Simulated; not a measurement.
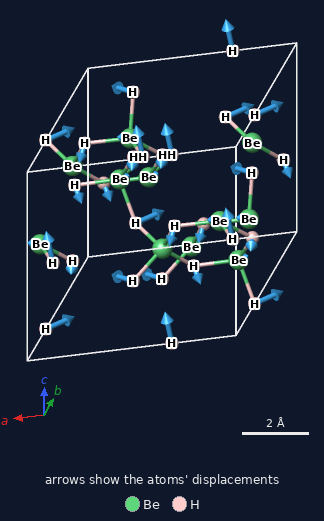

One vibrational mode of a crystal of BeH₂ (a generated structure) at the zone centre. The blue arrows are the displacements of the atoms (eigenvector over the root of the mass), of arbitrary overall length and sign. A ball-and-stick model of the conventional cell (3 times the calculation's cell), seen from a free direction. Lengths and directions refer to the drawn axes.

Theory: DFT PBE, scalar-relativistic, plane waves, PAW.

Input file:
```yaml
crystal:
  lattice:
    - [3.2973359999, 1.9037178272, 2.2369877386]
    - [-3.2973359999, 1.9037178272, 2.2369877386]
    - [0.0, -3.8074356543, 2.2369877386]
  atoms:
    - { symbol: Be, position: [0.7136357408, 0.2863642592, 0.5] }
    - { symbol: Be, position: [0.5, 0.7136357408, 0.2863642592] }
    - { symbol: Be, position: [0.2863642592, 0.5, 0.7136357408] }
    - { symbol: H, position: [0.6937697574, 0.0, 0.3062302426] }
    - { symbol: H, position: [0.7182233318, 0.5, 0.2817766682] }
    - { symbol: H, position: [0.5, 0.2817766682, 0.7182233318] }
    - { symbol: H, position: [0.0, 0.3062302426, 0.6937697574] }
    - { symbol: H, position: [0.3062302426, 0.6937697574, 0.0] }
    - { symbol: H, position: [0.2817766682, 0.7182233318, 0.5] }
basis:
  ecutwfc: 420
kpoints:
  mp_grid: { grid: [6, 6, 6] }
hamiltonian:
  xc: pbe
scf:
  occupations: { method: fixed }
output:
  eigenvalues: true
phonons:
  method: dfpt
  dielectric: true
  rigid_motions: translations
  eigenvectors: true
  qmesh: [2, 2, 2]
  temperatures: { t_max: 1000, t_step: 100 }
  qpath:
    path:
      - [[0.0, 0.0, 0.0], [0.5, 0.0, 0.0], [0.5, -0.5, 0.5], [0.39679538, -0.60320462, 0.39679538]]
      - [[0.39679538, 0.39679538, 0.39679538], [0.0, 0.0, 0.0], [0.5, -0.5, 0.0]]
    npoints: 8
```

Launched with:
```bash
dft run input.yaml --threads 1 --pin off --max-ram 2560MiB --backend cpu --events-out ev --progress --plain --runs-dir out
```

Frequencies are those without the non-analytic (LO–TO) term.

**Describe the mode and give its frequency.**

This is the A₂ mode at 10.7i meV, the lowest optical level, infrared-active by symmetry. The Be–H bond lengths don't change to first order, so for these it is a bending, tilting or sliding motion; the kinetic energy is shared as H 83 %, Be 17 %. The frequency is imaginary, so the structure is unstable against this distortion. Freezing in the drawn pattern lowers the space group from R32 to R3 (No. 146). Its infrared intensity is 0.15 (D/Å)²/amu.

Cost: the PBE phonon run behind this needed 4.5 min of wall time on one thread of Arm Neoverse V2, with a peak memory of 0.73 GiB. The host was shared with other jobs. The program was a development build.
